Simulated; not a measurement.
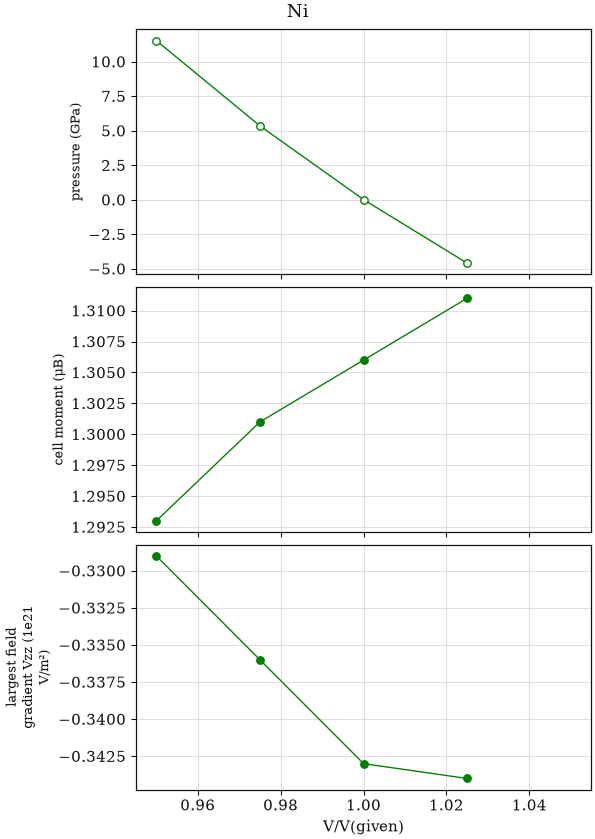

The figure shows the pressure, cell moment and largest field gradient Vzz against V/V(given) for Ni, space group P6_3/mmc (No. 194).

Cell as given: a = 2.485 Å, b = 2.485 Å, c = 4.085 Å, α = 90.00°, β = 90.00°, γ = 120.00°; 2 atoms.

How it was computed, with an electronic-structure code: periodic Kohn-Sham DFT of a crystal at fixed atoms, scaled to the stated factor times the given cell; pressure positive in compression. Level: PBE, collinear spin. The state reached is ferromagnetic.

method frozen-core PAW; relativity scalar; k mesh 15×15×8; occupations Fermi–Dirac; smearing width 0.05 eV; wave cutoff 420 eV; PAW set soft_2.

V(given) is 10.93 Å³/atom.

The point at V/V(given) 1.050 is left out of the plot. What does the calculation give there?

| V/V(given) | pressure (GPa) | cell moment (μB) | largest field gradient Vzz (1e21 V/m²) |
| --- | --- | --- | --- |
| 1.050 | −8.6 | 1.316 | −0.353 |

Caveats: no gap: field gradients move with the k mesh; the moment on Ni can depend on the start; the atomic fractions, and in a volume scan the shape, are frozen while scaling, which makes layered, chain and framework solids too stiff.

Timing: 5 timed runs behind this (inputs of 2 atoms) took 11 to 25 s of wall time each (median 12 s), on one thread (processor not recorded). The program was a development build.
